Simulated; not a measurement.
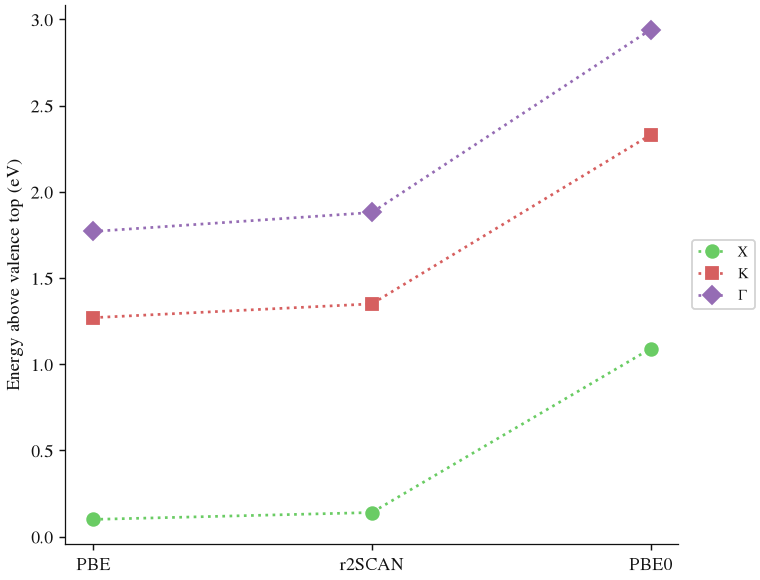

Lowest conduction level at each named k point, counted from the valence-band top at W, by several methods on one cell of zincblende SnS, space group F-43m, 2 atoms in the primitive cell, relaxed with r2SCAN; cubic a = 6.480 Å. All runs are without spin-orbit coupling and carry no moments.

| method | program | X (eV) | K (eV) | Γ (eV) |
| --- | --- | --- | --- | --- |
| PBE | unnamed code | 0.10 | 1.27 | 1.77 |
| r2SCAN | unnamed code | 0.14 | 1.35 | 1.88 |
| PBE0 | unnamed code | 1.09 | 2.33 | 2.94 |

One method is left out: HSE06. Predict its row. It was run as: HSE06, built-in PAW set, 6×6×6 k mesh, 420 eV cutoff, Fermi-Dirac smearing of 0.02 eV.

HSE06 screens off the long-range part of PBE0's exact exchange, so it lies between PBE and PBE0, here 0.62 eV under PBE0 at X. HSE06 gives 0.47 eV at X, 1.69 eV at K and 2.29 eV at Γ, which is +0.37 eV from PBE at X.

Does HSE06 shift these levels rigidly from PBE?

The shifts are +0.37 eV at X, +0.42 eV at K and +0.52 eV at Γ, and at points that aren't plotted +0.56 eV (L) and +0.54 eV (W): over the named points that both runs hold, a spread of 0.19 eV on a mean of 0.48 eV, so one shift doesn't describe them.

How do the methods rank at X?

From low to high: PBE 0.10, r2SCAN 0.14, HSE06 0.47, PBE0 1.09 eV. Too close to rank are PBE against r2SCAN (different cutoffs).

Settings. PBE: built-in PAW set, 8×8×8 k mesh, 420 eV cutoff, Fermi-Dirac smearing of 0.02 eV. r2SCAN: built-in PAW set, 8×8×8 k mesh, 500 eV cutoff, Fermi-Dirac smearing of 0.02 eV. PBE0: built-in PAW set, 6×6×6 k mesh, 420 eV cutoff, fixed occupations.

These are four of the 5 methods that were run on this cell. Spin-orbit coupling is left out, which matters for Sn. The usual form of SnS is layered orthorhombic. r2SCAN, HSE06 and PBE0: the PAW data sets were made with another functional. LDA, GGA and most meta-GGA functionals understate gaps.

Wall times with 2 atoms in the input: PBE band structure, 2.6 s; r2SCAN single point, 4.5 s; HSE06 single point, 62 s; PBE0 single point, 62 s. They ran on 2 threads of Arm Neoverse V2. Launch command: `dft run input.yaml --threads 2 --pin off --max-ram 2211MiB --backend cpu --events-out ev --progress --plain --runs-dir out`. The times give a sense of scale, and aren't a controlled comparison. The hosts were shared with other jobs. The program was a development build.
